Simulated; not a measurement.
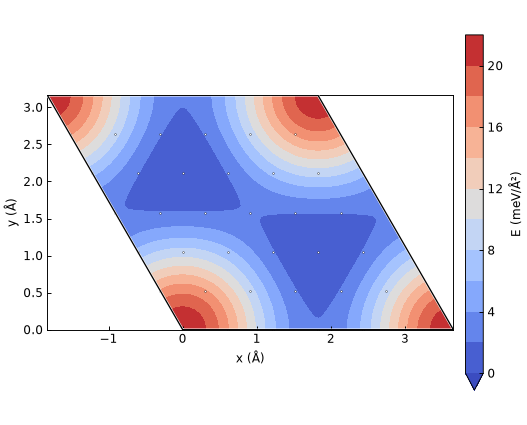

A bilayer of two BeSe sheets of the honeycomb type (4 atoms in the cell). The upper layer of a bilayer is slid over the lower one; relaxed at each slide: nothing; the origin of the map has Be3 above Be1; the distance between the facing planes is held at 3.46 Å. Places are given modulo a cell vector. The map is drawn in real space over the plane of the slide. The grid has 6 × 6 points; 7 points were computed and 29 follow by symmetry. All energies are given in meV/Å² relative to the lowest grid point. At a held distance the lowest stacking need not be the one that binds best once the distance relaxes. The calculation used DFT PBE+D3(BJ), scalar-relativistic, plane waves, PAW. Settings: cutoff 420 eV, k-mesh 9×9×1, gaussian smearing 0.05 eV, no spin polarisation.

The picture shows filled contours, dots at the grid points, the outline of one cell of the plane. Between grid points the surface is interpolated.

The lowest grid point is at (2/6, 4/6) of the cell vectors; the map holds 2 wells of about this depth. It is the only kind of minimum in the scanned range. The highest grid point, (0/6, 0/6) of the cell vectors, lies 21.5 meV/Å² above the lowest. On the interpolated surface the easiest way out of the lowest well to a well of about the same depth near (4/6, 2/6) of the cell vectors passes a barrier of about 2.1 meV/Å². Facing atoms of the upper layer at the lowest point: Be above Se, Se above a hollow; at the highest: Be above Be, Se above Se.

The system is changed to a bilayer of two BeTe sheets of the honeycomb type (4 atoms in the cell); the new grid has 9 × 9 points.

**What will the new map look like?**

The lowest place stays at (3/9, 6/9) of the cell vectors. The span from the lowest to the highest grid point grows from 21.5 to 35.8 meV/Å². The easiest pass out of the lowest well goes from about 2.1 to about 3.4 meV/Å² on the interpolated surfaces. In the new map: facing atoms of the upper layer at the lowest point: Be above Te, Te above a hollow; at the highest: Be above Be, Te above Te.

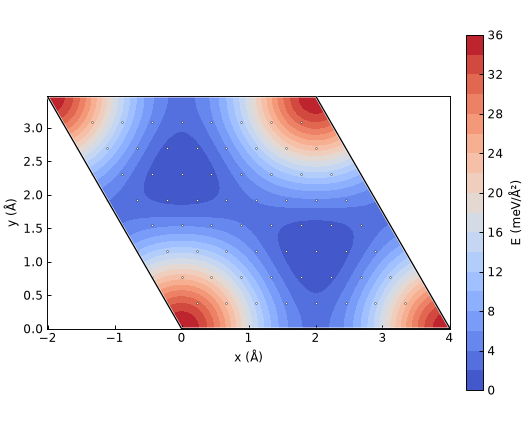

The map after the change, on a colour scale of its own. In the figure: filled contours, dots at the grid points, the outline of one cell of the plane. Between grid points the surface is interpolated.

Time and hardware: of two timed runs behind this (inputs of 4 atoms), the shorter took 44 s of wall time and the longer 1.8 min, on one thread of Intel Xeon 6975P-C (Granite Rapids). Launch command: `dft run input.yaml --threads 1 --pin off --max-ram 3072MiB --backend cpu --events-out ev --progress --plain --runs-dir out`. The hosts were shared, so the times are rough. The program was a development build.
